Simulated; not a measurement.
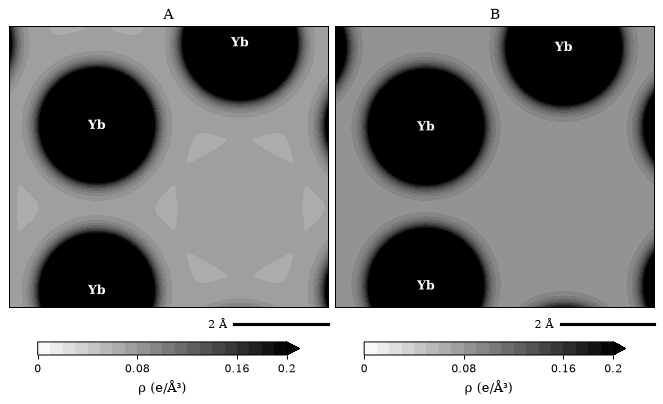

Yb. The valence charge density (pseudo) of two cells that differ in size, on the (001) plane of each (indices in the axes of the calculation cell), at one length scale and on one colour scale: A has 38.7 Å³ an atom and B 34.6.

Theory: DFT, r2SCAN, plane waves (500 eV) with PAW, scalar-relativistic.

In a PAW calculation such maps are meaningful between the atoms, not at the nuclei.

The larger cell:

```xyz
3
Lattice="6.0998 0.0000 0.0000 -3.0499 5.2826 0.0000 0.0000 0.0000 3.6040" Properties=species:S:1:pos:R:3 pbc="T T T"
Yb    0.0000    0.0000    0.0000
Yb    0.0000    3.5217    1.8020
Yb    3.0499    1.7608    1.8020
```

The smaller cell: a = 5.874 Å, b = 5.874 Å, c = 3.470 Å, α = 90.00°, β = 90.00°, γ = 120.00°.

Question: What does the compression do to the bonding and the properties?

Answer: From the larger cell to the smaller, the shortest Yb–Yb contact goes from 3.52 to 3.39 Å, and the density at its midpoint from 0.08 to 0.09 e/Å³; the pressure goes from −1.7 to 0.0 GPa.

Cost: of two timed runs behind this (r2SCAN equation of state; inputs of 3 atoms), the shorter needed 59 s of wall time and the longer 67 s, on one thread of Intel Xeon Platinum 8259CL (Skylake/Cascade Lake). The hosts were shared with other jobs. The program was a development build.
